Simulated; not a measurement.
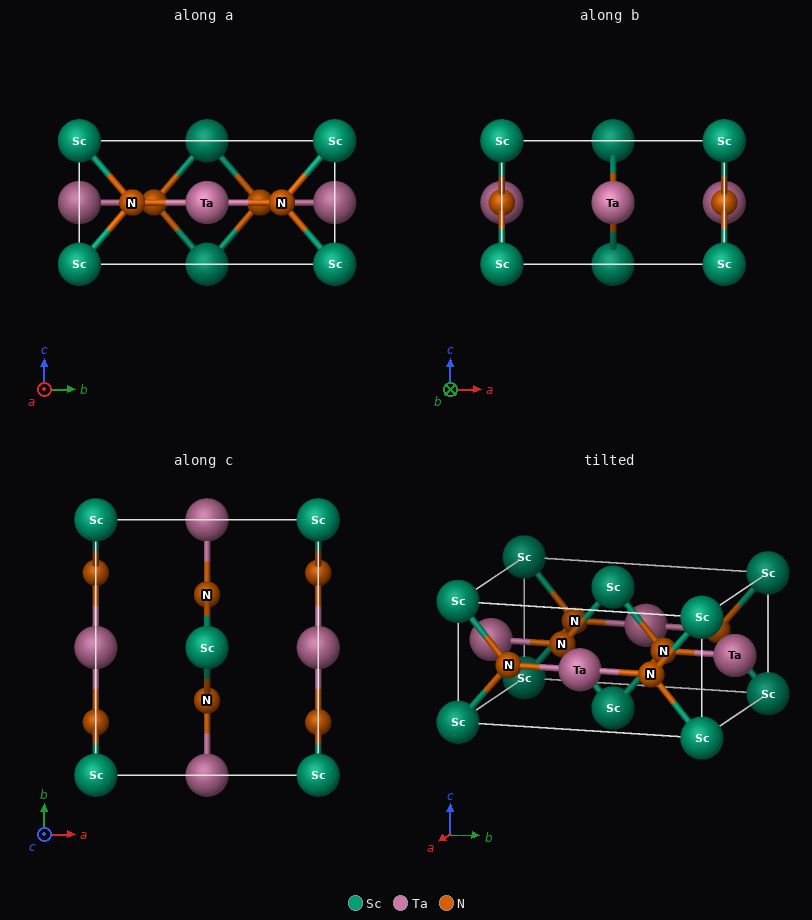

Ball-and-stick representation of a periodic structure, projected along the a axis, along the b axis, along the c axis and slightly off an axis. The edges of the conventional unit cell are marked.

Lattice parameters: a = 5.788 Å, b = 6.645 Å, c = 3.214 Å, α = 90.00°, β = 90.00°, γ = 90.00°.

**Convert the drawing into a table of Wyckoff sites, with free fractional coordinates to two decimals.**

Space group Cmmm (No. 65).
| atom | site | x | y | z |
| --- | --- | --- | --- | --- |
| Sc | 2a | 0.50 | 0.50 | 0.00 |
| Ta | 2c | 0.50 | 0.00 | 0.50 |
| N | 4j | 0.50 | 0.71 | 0.50 |

Its origin is a random cell made by a generator, so it need not be a real form of the compound. Earlier steps of the study may have refined or changed the cell and positions. It was the input of a calculation with the program.

Run time: the PBE single point behind this (4 atoms in its input) took 81 s of wall time on one thread of Arm Neoverse V2, with a peak memory of 0.67 GiB. The host was shared, so the time is rough. The program was a development build.
